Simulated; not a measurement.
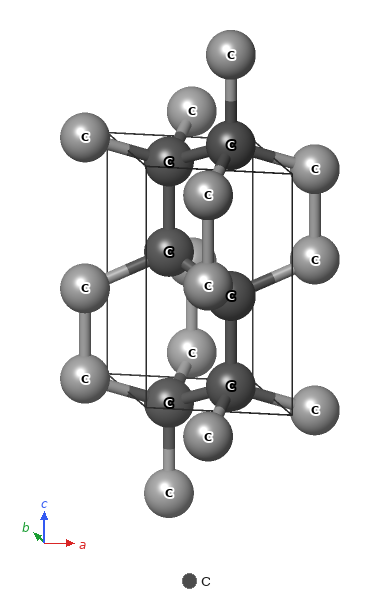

We look at a ball-and-stick model of the crystal slightly off an axis. The lines enclose the unit cell; boundary atoms appear with their images. Bonds that leave the box are completed with the atoms at their other ends, in fainter colours.

C, a = 2.504 Å, b = 2.449 Å, c = 4.169 Å, α = 90.00°, β = 90.00°, γ = 117.84°. Strictly the space group is P2_1/m (No. 11, within 0.01 Å). It is a distorted form of a primitive hexagonal structure, space group P6_3/mmc (No. 194) within 0.25 Å: hexagonal diamond (lonsdaleite type). The model was built from a structure type filled with this element by a generator (whether the element takes this form wasn't checked). The cell was then strained or its atoms displaced on purpose. An electronic-structure calculation with the program was run on it.

This one geometry was computed with an electronic-structure code (DFT, plane waves, PAW) at three levels of theory: r2SCAN, HSE06 and PBE. It was relaxed with r2SCAN and then strained.

Q: Which level gives the highest pressure at this volume, and what does that say about its equilibrium volume?

A: Highest: PBE (5.1 GPa), which points to the largest equilibrium volume. Lowest, with the smallest volume: HSE06 (-4.9 GPa). Levels within 0.5 GPa of each other can't be told apart.

Q: How does the band gap change with the level of theory?

A: PBE: a gap of 3.14 eV, indirect; r2SCAN: a gap of 3.41 eV, indirect; HSE06: a gap of 4.20 eV, indirect.

Q: Collect the results in a table.

A:
| level | cutoff (eV) | k-mesh of the run's cell | gap (eV) | pressure (GPa) |
| --- | --- | --- | --- | --- |
| r2SCAN | 500 | 12×12×6 | 3.41 | 0.9 |
| HSE06 | 420 | 9×9×4 | 4.20 | -4.9 |
| PBE | 420 | 12×12×6 | 3.14 | 5.1 |

Gaps are taken on the k-mesh, the band path or extra points of each run.

Wall-clock times with 4 atoms in the input: PBE single point, 3.9 s; r2SCAN single point, 8.4 s; HSE06 single point, 59 s. They ran on 2 threads of Arm Neoverse V1. Launch command: `dft run input.yaml --threads 2 --pin off --max-ram 2211MiB --backend cpu --events-out ev --progress --plain --runs-dir out`. The times give a sense of scale, and aren't a controlled comparison. The hosts were shared, so the times are rough. The program was a development build.
